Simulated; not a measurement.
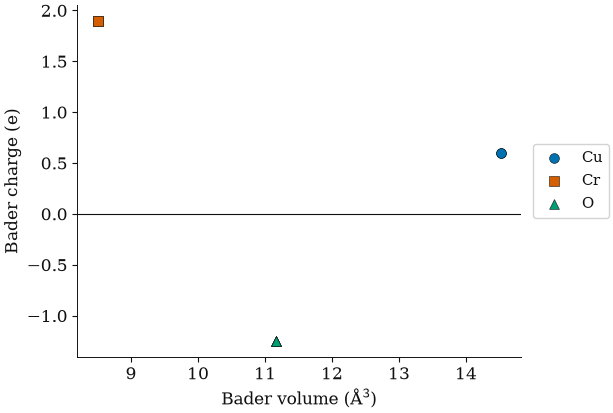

Bader charges of the atoms (positive: electrons lost), against the volumes of their basins.

The material is CrCuO$_{2}$, space group P6_3/mmc (No. 194), 8 atoms in the cell, a structure borrowed from another compound.

Method: DFT with r2SCAN, PAW plane waves, Ueff = 4.22 eV on Cr d; Ueff = 1.93 eV on Cu d, spin-polarised, 8×8×3 k mesh, 500 eV cutoff.

Question: Which way does charge flow, and how much?

Answer: The Bader charges are Cr +1.89 e, Cu +0.60 e and O −1.25 e. Summed over the cell, Cr gives up most (3.8 e) and O takes most (5.0 e).

Question: Which atoms take the most room?

Answer: Cu has the largest basins, 14.5 Å³ on average, and Cr the smallest, 8.5 Å³.

The structure was built from a prototype or by substitution, so it need not be a known phase. The atoms aren't at rest in this cell (largest force 5.0 eV/Å), so the relaxed material can differ. The cell is at 12 GPa in this functional.

Run time: the run behind this (8 atoms in its input) needed 12 min of wall time on one thread (processor not recorded). The program was a development build.
